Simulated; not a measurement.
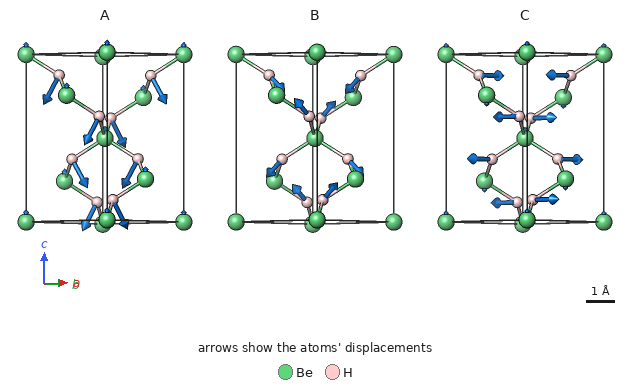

Modes of crystalline BeH2 (a generated structure), space group I-42d (No. 122), at the zone centre. Displacements are drawn as blue arrows; their common scale and sign are arbitrary. The picture is a ball-and-stick view of the conventional cell (2 times the calculation's cell), seen from a free direction. Lengths and directions refer to the drawn axes.

These are results of an electronic-structure code, DFT PBE, scalar-relativistic, plane waves, PAW, not measurements.

Frequencies are those without the non-analytic (LO–TO) term.

> Which are infrared-active and which Raman-active?

A is B₂, infrared- and Raman-active by symmetry (670 cm⁻¹). B is A₂, silent by symmetry (neither infrared- nor Raman-active) (1972 cm⁻¹). C is B₁, Raman-active by symmetry (1300 cm⁻¹).

Run time: the PBE phonon run behind this took 7.4 min of wall time on 4 threads of Intel Xeon Platinum 8259CL (Skylake/Cascade Lake), with a peak memory of 0.99 GiB. The host was shared with other jobs. The program was a development build.
